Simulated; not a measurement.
**La₅O: band-structure calculation**

La₅O (P-62m, 6 atoms in the cell), computed with DFT PBE, scalar-relativistic, plane waves, PAW, no spin polarisation.

The structure was made by a generator, so it may or may not be a known phase. Figures and captions count atoms from 1; the log counts them from 0 in places.

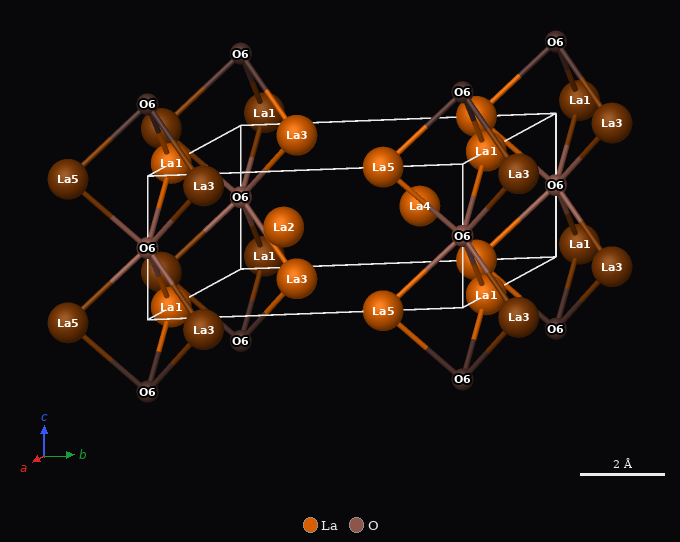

The structure as given in the input (ball-and-stick view of the cell of the calculation, seen slightly off an axis; neighbours outside the cell are drawn fainter; atoms are numbered from 1 in the order of the input). An atom can appear more than once, as a periodic image.

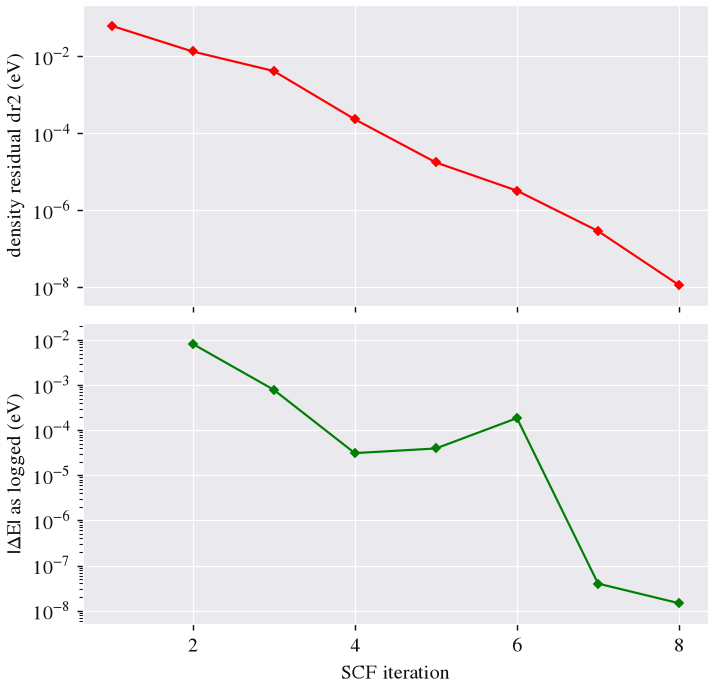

Convergence of the self-consistent field: density residual dr2 and size of the energy change against the SCF iteration. The residual falls at every step.

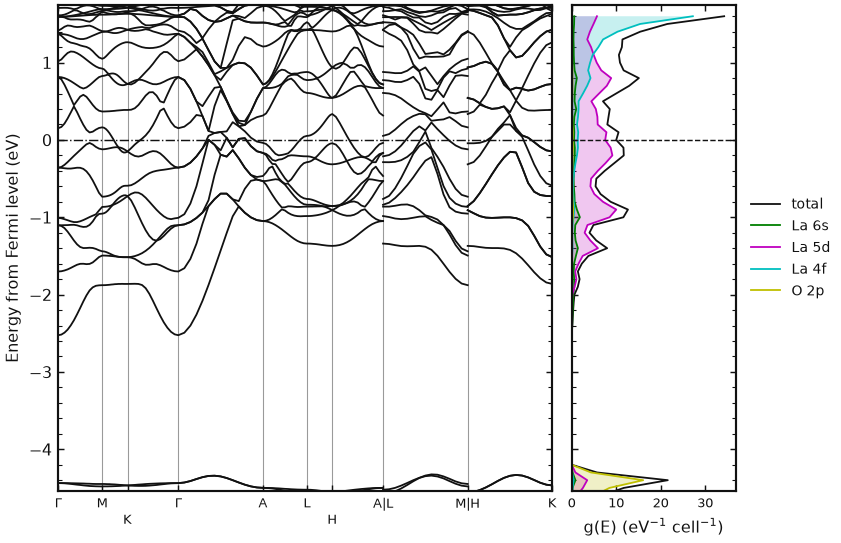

Band structure along Γ–M–K–Γ–A–L–H–A|L–M|H–K and density of states (projected on Löwdin-orthogonalised atomic shells), with energies from the Fermi level. Bands cross the Fermi level: a metal at this level of theory.

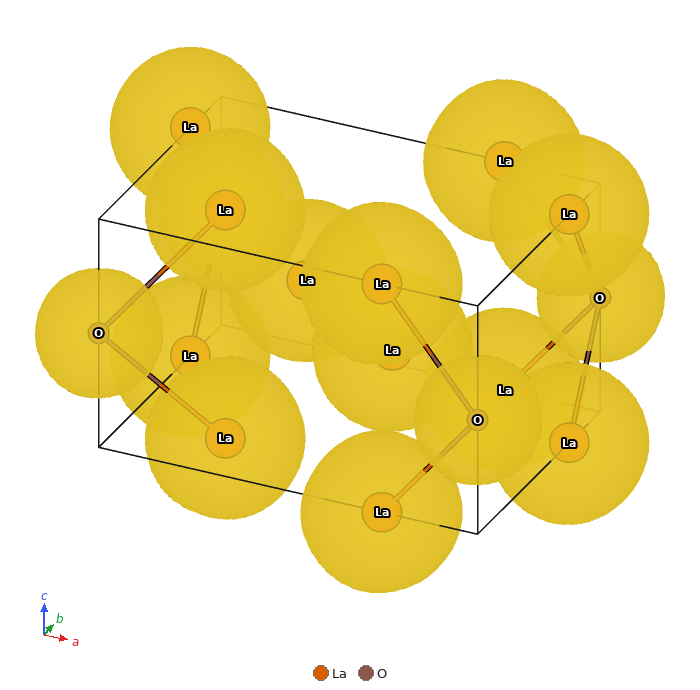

Isosurface of the valence charge density (pseudo) at 0.4 e/Å³ (yellow), seen slightly off an axis. Sticks mark near contacts. The outline is the cell set on symmetry axes. At this value the density breaks into separate islands; it holds about 70 % of the electrons treated as valence (semicore included). It is pinched off along the La–O (2.63 Å) contacts. On the grid the lowest density along these lines, outside the cores, is 0.27 e/Å³ (La–O, 2.63 Å). In a PAW calculation such maps are meaningful between the atoms, not at the nuclei.

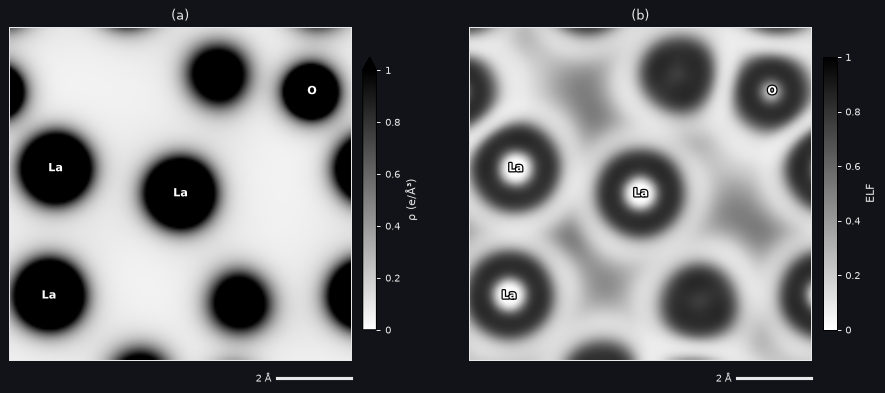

(a) valence pseudo-density; (b) electron localisation function on the (111) plane of the conventional cell. Away from the nuclei the density in this plane falls to 0.05 e/Å³ at its lowest. The strong features right at La lie inside the PAW spheres (semicore, d or f shells) and say nothing about bonding.

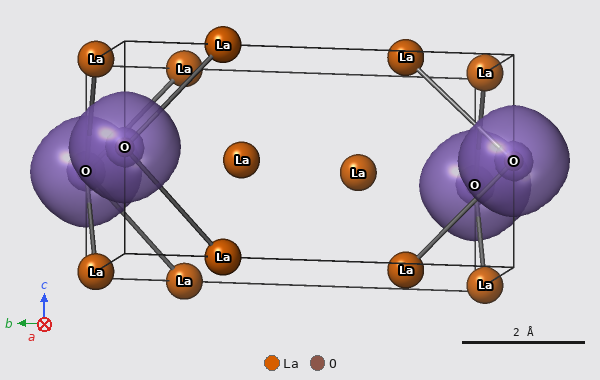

Isosurface of the ELF at 0.65 (purple), seen at an oblique angle. Only the valence region is drawn (cores and ρ < 0.01 e/Å³ removed). Sticks mark near contacts. The outline is the cell set on symmetry axes. Along the contacts the grid gives the following. La–O (2.63 Å): the ELF is about 0.15 at the midpoint (no shared pair; the contact is polar).

The input and output of the run follow.

The input
```yaml
crystal:
  lattice:
    - [7.7869094179, 3.3e-09, 0.0]
    - [-3.8934547118, 6.7436613712, 0.0]
    - [0.0, 0.0, 3.5022970104]
  atoms:
    - { symbol: La, position: [0.7474440599, 0.0, 0.0] }
    - { symbol: La, position: [0.6666666667, 0.3333333333, 0.5] }
    - { symbol: La, position: [0.2525559401, 0.2525559401, 0.0] }
    - { symbol: La, position: [0.3333333333, 0.6666666667, 0.5] }
    - { symbol: La, position: [0.0, 0.7474440599, 0.0] }
    - { symbol: O, position: [0.0, 0.0, 0.5] }
basis:
  ecutwfc: 420
kpoints:
  mp_grid: { grid: [6, 6, 12] }
  band_path:
    path:
      - [[0.0, 0.0, 0.0], [0.5, 0.0, 0.0], [0.33333333, 0.33333333, 0.0], [0.0, 0.0, 0.0], [0.0, 0.0, 0.5], [0.5, 0.0, 0.5], [0.33333333, 0.33333333, 0.5], [0.0, 0.0, 0.5]]
      - [[0.5, 0.0, 0.5], [0.5, 0.0, 0.0]]
      - [[0.33333333, 0.33333333, 0.5], [0.33333333, 0.33333333, 0.0]]
    npoints: 14
hamiltonian:
  xc: pbe
scf:
  occupations: { method: gaussian, width: 0.1 }
  n_extra_bands: 15
output:
  forces: true
  stress: true
  eigenvalues: true
  populations: true
  dos: { projected: true, de: 0.02, nscf_kmesh: { grid: [8, 8, 15] } }
  bader: true
  write_density: true
  write_potential: true
  elf: true
  volumetric_format: npy
```

Command:
```bash
dft run input.yaml --threads 1 --pin off --max-ram 2560MiB --backend cpu --events-out ev --progress --plain --runs-dir out
```

Output
```
La: projections on atomic orbitals take those of the free atom [Kr 4d10] 4f0 5s2 5p6 5d1 6s2, of charge +0.00 (hamiltonian.pseudopotentials.projection_atoms); the dataset's partial waves leave at most 1.9e-5 of an orbital's norm unspanned inside its sphere
scf.n_extra_bands = 15 over 31 filled bands (N_el = 61.0): the run solves 46 bands
Engine: dft, x86_64-unknown-linux-gnu
Pseudopotentials: kind: paw
Pseudopotential: La, paw, valence charge 11, recommended cutoff 420 eV (normal), La.paw
Pseudopotential: O, paw, valence charge 6, recommended cutoff 420 eV (normal), O.paw
Functional definition: PBE
  parameter kappa = 0.804
  parameter beta = 0.06672455060314922
  exchange = pbe_x(kappa = kappa, mu = beta*pi^2/3)
  correlation = pbe_c(beta = beta)
Crystal: 6 atoms, lattice volume = 183.914 Å³
Basis set: ecut = 420 eV, 3617 PW (Γ), exchange–correlation on 108×108×48 points (8 copies of the dense FFT grid, shifted against one another)
Bands: 46, of which v1, the nominal top of the filled ones, is band 31 counted from 1 (30 counted from 0)
Symmetry: 12 space group operations
Space group: P-62m (ITA 189), of the structure as read, at distance tolerance 5.7e-5 Å
k-points: 49 of 432 (time reversal used)
Non-local potential: La, projectors of the file, l = 0: 3, l = 1: 2, l = 2: 2, l = 3: 3
Non-local potential: O, projectors of the file, l = 0: 2, l = 1: 2, l = 2: 1
PAW form: soft (Blöchl's): semilocal exchange-correlation on the pseudo side does not see the compensation charge
PAW one-centre angular grid: La, 590 points (default); XC on 64 Gauss nodes
PAW one-centre angular grid: O, 110 points (default); XC on 64 Gauss nodes
Initial density: superposition of atomic densities (neutral atoms: chi_scale 0, normalization atom), corrected by the library's trained network
Initial wavefunctions: pseudopotential atomic-orbital guess
Functional: x = pbe(κ = 0.804, μ = 0.2195149727645171), c = pbe(β = 0.06672455060314922)
SCF iter   1: F=—  HF=-31817.869853 eV  |F-HF|=—  |Δ(HF+E_count)|=         —  Δρ=5.60e-3  dr2=6.30e-2  ethr=1.77e-3  ⟨swp⟩=5.8  Hψ=11070  notcnv=0
preconditioner: auto → Kerker (q_TF=auto, 2.270 Å⁻¹)  [metal: Δε(μ)=0.005 eV  Ē_g=12.041 eV  σ=0.100 eV  W_gap=0.03  n_scr=32 (ndim 8)  ℏωp=19.2 eV  f_vac=0.000  D(μ)=9.63/eV (n_scr^D=98)]
SCF iter   2: F=—  HF=-31817.861662 eV  |F-HF|=—  |Δ(HF+E_count)|=   8.19e-3  Δρ=2.99e-3  dr2=1.35e-2  ethr=1.03e-4  ⟨swp⟩=2.9  Hψ=4382  notcnv=0  defer=403
SCF iter   3: F=—  HF=-31817.860875 eV  |F-HF|=—  |Δ(HF+E_count)|=   7.87e-4  Δρ=1.46e-3  dr2=4.19e-3  ethr=2.22e-5  ⟨swp⟩=2.0  Hψ=2905  notcnv=0  defer=403
SCF iter   4: F=—  HF=-31817.860844 eV  |F-HF|=—  |Δ(HF+E_count)|=   3.10e-5  Δρ=3.33e-4  dr2=2.32e-4  ethr=6.86e-6  ⟨swp⟩=2.1  Hψ=3046  notcnv=0  defer=403
SCF iter   5: F=—  HF=-31817.860884 eV  |F-HF|=—  |Δ(HF+E_count)|=   3.93e-5  Δρ=8.54e-5  dr2=1.75e-5  ethr=3.81e-7  ⟨swp⟩=2.6  Hψ=2892  notcnv=0  defer=403
SCF iter   6: F=—  HF=-31817.861069 eV  |F-HF|=—  |Δ(HF+E_count)|=   1.85e-4  Δρ=2.54e-5  dr2=3.22e-6  ethr=2.87e-8  ⟨swp⟩=2.8  Hψ=3748  notcnv=0  defer=403
SCF iter   7: F=—  HF=-31817.861069 eV  |F-HF|=—  |Δ(HF+E_count)|=   3.98e-8  Δρ=8.66e-6  dr2=2.87e-7  ethr=5.27e-9  ⟨swp⟩=2.0  Hψ=2134  notcnv=0  defer=403
SCF iter   8: F=-31817.861069 eV  HF=-31817.861069 eV  |F-HF|=5.71e-10  |Δ(HF+E_count)|=   1.46e-8  Δρ=2.09e-6  dr2=1.12e-8  ethr=1.64e-10  ⟨swp⟩=21.5  Hψ=19712  notcnv=0
SCF 1 converged in 8 iterations: F = -31817.861069 eV  dr2 = 1.12e-8
  greatest PAW one-centre occupation: 0.973 electrons in one spin orbital (limit 2), on the La atom at site 3 (counted from 0), in its partial waves of l = 0
NSCF: frozen V_eff on 129 k-points
NSCF: frozen V_eff on 80 k-points
SCF converged after 8 iterations
Free energy (F): -31817.861069 eV
Harris-Foulkes:  -31817.861069 eV  (|F-HF|=5.71e-10)
Internal energy: -31817.813128 eV  (E = F + TS)
E sigma→0 (E₀):  -31817.837098 eV
Entropy (-TS):   -0.047941 eV (-7.990 meV/atom)
Fermi energy:    11.492079 eV
--- Per-component energies (eV) ---
  E_band       = -193.352080
  E_kinetic    = 1147.512257
  E_local      = -2257.956200  (includes V_loc(G=0)·N_el)
  E_nonlocal   = 525.227981
  E_hartree    = 789.305602
  E_xc         = -772.709501
  E_vxc        = -835.425932  (∫ρ·V_xc dr)
  E_paw        = -27239.580152  (= ΣΔE_a)
  E_vpaw       = -351.325672  (= ΣTr[D̂ρ^β])
  E_aug_tail   = 0.002378  (compensation charges beyond the density's cutoff)
  E_ewald      = -4009.615491
  E_smearing   = -0.047941  (= −TS)
  E_closure    = 0.000000  (closes the sum)
  Σ components = -31817.861069   (vs F -31817.861069, Δ=0.00e0)
--- Forces (eV/Å), atoms counted from 1 ---
  atom   1  La    -0.00174337    -0.00000000     0.00000000
  atom   2  La    -0.00000000     0.00000000     0.00000000
  atom   3  La     0.00087169     0.00150980     0.00000000
  atom   4  La    -0.00000000     0.00000000     0.00000000
  atom   5  La     0.00087169    -0.00150980     0.00000000
  atom   6  O     -0.00000000    -0.00000000     0.00000000
  max |Σ_I F_I| component: 4.64e-17 eV/Å
--- Stress (GPa, compression-positive) ---
       -0.011839       0.000000       0.000000
        0.000000      -0.011839       0.000000
        0.000000       0.000000      -0.018305
  P = ⅓ Tr σ = -0.0140 GPa (-0.140 kbar)
--- Band table (eV; the first three rows and the last of 49) ---
  k-point 0: bands = ["-21.5076", "-21.2500", "-21.2500", "-21.1042", "-21.0101", "-7.9951", "-5.9376", "-5.9376", "-5.3455", "-5.3455", "-4.8648", "-4.7040", "-4.5093", "-4.4134", "-4.4134", "-4.3485", "-4.3485", "-4.2863", "-4.2863", "-4.1842", "-4.0058", "6.9474", "7.0545", "7.0545", "8.9669", "9.7914", "10.3890", "10.3890", "10.4851", "11.1337", "11.1337", "11.6440", "12.3065", "12.3065", "12.5104", "12.8651", "12.8651", "12.9060", "13.0840", "13.0840", "13.1019", "13.1019", "13.1990", "13.3296", "13.3296", "13.4584"]
  k-point 1: bands = ["-21.4928", "-21.2406", "-21.2406", "-21.0949", "-21.0059", "-7.9796", "-5.9075", "-5.9075", "-5.3325", "-5.3325", "-4.9046", "-4.8769", "-4.5682", "-4.5214", "-4.5214", "-4.3962", "-4.3962", "-4.2330", "-4.2330", "-4.2280", "-3.9782", "6.8947", "7.0896", "7.0896", "9.1332", "10.0118", "10.4461", "10.4461", "10.7356", "11.2229", "11.2229", "11.7509", "12.1034", "12.1034", "12.6262", "12.7215", "12.7215", "12.8068", "12.9960", "12.9960", "13.1973", "13.1973", "13.2073", "13.2408", "13.2408", "13.4563"]
  k-point 2: bands = ["-21.4511", "-21.2149", "-21.2149", "-21.0693", "-20.9953", "-7.9415", "-5.8214", "-5.8214", "-5.3186", "-5.3186", "-5.2153", "-5.0470", "-4.7638", "-4.7497", "-4.7497", "-4.4372", "-4.4372", "-4.3048", "-4.2153", "-4.2153", "-3.9865", "6.7997", "7.1432", "7.1432", "9.5464", "10.6074", "10.6076", "10.6076", "11.4219", "11.4582", "11.4582", "11.6713", "11.6713", "12.0111", "12.4985", "12.4985", "12.5387", "12.7039", "12.7039", "12.8878", "13.0578", "13.0578", "13.2219", "13.2696", "13.2696", "13.4274"]
  k-point 48: bands = ["-21.2510", "-21.1083", "-21.1083", "-20.9676", "-20.9676", "-7.9202", "-5.8682", "-5.8682", "-5.8250", "-5.8250", "-5.7369", "-5.3249", "-5.0038", "-5.0038", "-4.7456", "-4.7296", "-4.6073", "-4.6073", "-4.3821", "-4.3821", "-4.2046", "6.7501", "6.9339", "6.9339", "10.1225", "10.5843", "10.5843", "10.6376", "10.6376", "11.1772", "11.4496", "11.8268", "12.0365", "12.0365", "12.4298", "12.4298", "12.8955", "13.1747", "13.1747", "13.1786", "13.2243", "13.2243", "13.2823", "13.2853", "13.3632", "13.3951"]
--- Löwdin populations: 6 sites ---
  site symbol       q [e]
     0     La     10.7242
     1     La     11.0936
     2     La     10.7242
     3     La     11.0936
     4     La     10.7242
     5      O      6.5377
  spilling = 0.001680 (of n_electrons = 61.000000)
--- Bader charges: 6 sites ---
  site symbol  charge [e]  shift [e]
     0     La      0.5828     0.0000
     1     La     -0.1832     0.0000
     2     La      0.5828     0.0000
     3     La     -0.1832     0.0000
     4     La      0.5828     0.0000
     5      O     -1.3819     0.0000
  estimated error of the sums over rays = 4.2e-4 e
```

File bader_charges.tsv
```
# site	symbol	x_ang	y_ang	z_ang	partial_charge_e	electrons	volume_ang3	relative_density_drop	shared_charge_e	partial_wave_shift_e
# quadrature_error_electrons = 4.2e-4
0	La	5.8203	0.0000	0.0000	0.58281	56.41719	30.64	-	0.58281	0.00000
1	La	3.8935	2.2479	1.7511	-0.18324	57.18324	38.88	-	-0.18324	0.00000
2	La	0.9833	1.7032	0.0000	0.58280	56.41720	30.64	-	0.58280	0.00000
3	La	0.0000	4.4958	1.7511	-0.18325	57.18325	38.88	-	-0.18325	0.00000
4	La	-2.9101	5.0405	0.0000	0.58281	56.41719	30.64	-	0.58281	0.00000
5	O	0.0000	0.0000	1.7511	-1.38194	9.38194	14.25	-	-1.38194	0.00000
```

File populations.tsv
```
# site	symbol	l	j	q
# orbitals = lowdin
# n_electrons = 61.000000
# spilling = 0.001680
# projection_atom_La: [Kr 4d10] 4f0 5s2 5p6 5d1 6s2
0	La	0_5S	-	1.881610
0	La	0_6S	-	0.455231
0	La	1_5P	-	5.846960
0	La	2_5D	-	2.316106
0	La	3_4F	-	0.224311
1	La	0_5S	-	1.893071
1	La	0_6S	-	0.623881
1	La	1_5P	-	5.815225
1	La	2_5D	-	2.602857
1	La	3_4F	-	0.158554
2	La	0_5S	-	1.881610
2	La	0_6S	-	0.455231
2	La	1_5P	-	5.846960
2	La	2_5D	-	2.316106
2	La	3_4F	-	0.224311
3	La	0_5S	-	1.893071
3	La	0_6S	-	0.623881
3	La	1_5P	-	5.815225
3	La	2_5D	-	2.602857
3	La	3_4F	-	0.158554
4	La	0_5S	-	1.881610
4	La	0_6S	-	0.455231
4	La	1_5P	-	5.846960
4	La	2_5D	-	2.316106
4	La	3_4F	-	0.224311
5	O	0_2S	-	1.743346
5	O	1_2P	-	4.794356
```

Results in brief

| quantity | value |
| --- | --- |
| outcome | converged |
| space group (tolerance 0.01 Å) | P-62m (189) |
| electrons treated | 61 |
| free energy | −31817.8611 eV |
| Fermi energy | 11.492 eV |
| gap on the k-point mesh | none (metallic) |
| pressure | −0.01 GPa |
| largest force (length of the vector) | 0.002 eV/Å |
| hardware | 1 thread of Intel Xeon @ 2.50GHz (Skylake/Cascade Lake), 189 GiB of memory available, shared host |
| wall time | 6 min |
| peak memory | 0.89 GiB |

Remarks

The cell holds an odd number of electrons but the run has no spin polarisation.
